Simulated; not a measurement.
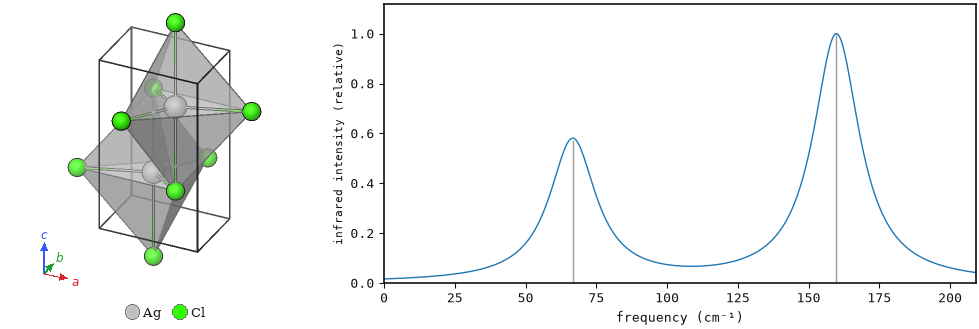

The figure shows the infrared spectrum of the zone-centre phonons for AgCl, space group P6_3/mmc (No. 194) (cell built by us, not taken from a database). Lines are broadened by Lorentzians of 20 cm⁻¹ full width; the spectrum is scaled to its strongest line. These are zero-field (TO) frequencies; inactive modes don't show. The conventional cell is drawn beside the plot.

Starting cell:
```cif
data_structure
_symmetry_space_group_name_H-M 'P 1'
_symmetry_Int_Tables_number 1
_cell_length_a 4.4271
_cell_length_b 4.4271
_cell_length_c 5.6638
_cell_angle_alpha 90.000
_cell_angle_beta 90.000
_cell_angle_gamma 120.000
_cell_volume 96.13
loop_
_atom_site_label
_atom_site_type_symbol
_atom_site_fract_x
_atom_site_fract_y
_atom_site_fract_z
_atom_site_occupancy
Ag1 Ag 0.33333 0.66667 0.25000 1
Ag2 Ag 0.66667 0.33333 0.75000 1
Cl1 Cl 0.66667 0.33333 0.25000 1
Cl2 Cl 0.33333 0.66667 0.75000 1
```

Computed with an electronic-structure code: perturbation theory at the zone centre of a relaxed insulator, optical modes (intensities summed over a level), dielectric tensors and Born charges, a negative frequency is imaginary, spin-unpolarised plane waves. Level: PBEsol.

- periodic directions: 3
- potentials: PAW
- wave cutoff: 420 eV
- k mesh: 6×6×4

Which are the strongest infrared lines?

The strongest infrared line is at 159.8 cm⁻¹, followed by 66.6 (57 % of it).

Note: response not fully shown to be converged on the k mesh.

Timing: the PBEsol phonon run behind this took 2 min (wall time) on 2 threads (processor not recorded). The program was a development build.
